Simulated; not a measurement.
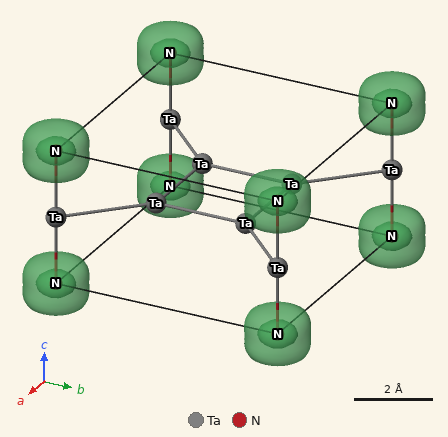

The picture shows: Ta5N. Isosurface of the ELF at 0.7 (green), seen at an oblique angle. Core shells and regions of very low density are left out. Sticks mark near contacts.

Space group P4/mmm; a structure generated by program, which may or may not match a known phase.

All numbers below come from DFT PBE, scalar-relativistic, plane waves, PAW.

```cif
data_structure
_symmetry_space_group_name_H-M 'P 1'
_symmetry_Int_Tables_number 1
_cell_length_a 6.4013
_cell_length_b 6.4013
_cell_length_c 3.7940
_cell_angle_alpha 90.000
_cell_angle_beta 90.000
_cell_angle_gamma 90.000
_cell_volume 155.46
loop_
_atom_site_label
_atom_site_type_symbol
_atom_site_fract_x
_atom_site_fract_y
_atom_site_fract_z
_atom_site_occupancy
Ta1 Ta 0.29800 0.29800 0.50000 1
Ta2 Ta 0.70200 0.70200 0.50000 1
Ta3 Ta 0.70200 0.29800 0.50000 1
Ta4 Ta 0.29800 0.70200 0.50000 1
Ta5 Ta 0.00000 0.00000 0.50000 1
N1 N 0.00000 0.00000 0.00000 1
```

Where are the electrons localised?

The ELF exceeds this value in one region wrapped around N (its valence shell), counted in one cell of 6 atoms. Regions shared between cells count once.

Values along some short contacts:
Ta–N (1.90 Å): the ELF peaks at about 0.90 in the valence shell of N, 0.5 Å from its nucleus, and drops to about 0.30 between the two atoms (no shared electron pair shows on this line). Ta–Ta (2.59 Å): the ELF is about 0.45 at the midpoint.

Metal or insulator at this level of theory?

It has no gap at the Fermi level in this calculation; for some compounds with open d or f shells that is a failure of the functional, or of the magnetic order tried, and not a property.

Timing: the PBE cell relaxation behind this (6 atoms in its input) took 28 s of wall time on one thread of AMD EPYC 9R45 (Zen 5), with a peak memory of 0.62 GiB. Command: `dft run input.yaml --threads 1 --pin off --max-ram 2560MiB --backend cpu --events-out ev --progress --plain --runs-dir out`. The host was shared, and the program was a development build.
